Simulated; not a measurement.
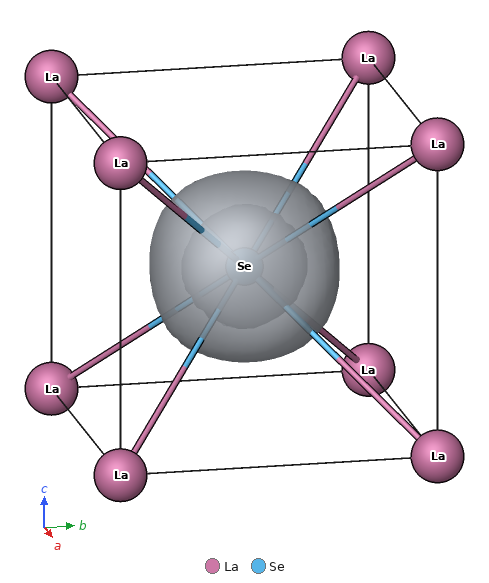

*LaSe. Isosurface of the ELF at 0.75 (grey), seen slightly off an axis. Core shells and regions of very low density are left out. Sticks mark near contacts.*

Space group Pm-3m; a generated structure, not necessarily the stable one; computed without spin polarisation.

Computed with DFT PBEsol, scalar-relativistic, plane waves, PAW.

Core electrons are frozen (PAW), and the valence fields are smoothed inside the atomic spheres.

Describe the localisation domains.

The ELF exceeds this value in one region wrapped around Se (its valence shell), counted in one cell of 2 atoms. Any copies at cell faces, edges or corners count once.

Values along the shortest contacts:
La–Se (3.16 Å): the ELF is about 0.15 at the midpoint; no shared electron pair shows on this line.

Time and hardware: the PBEsol cell relaxation behind this (2 atoms in its input) took 6.3 s on 4 threads of Arm Neoverse V1, with a peak memory of 0.42 GiB. The host was shared, so the time is rough. The program was a development build.
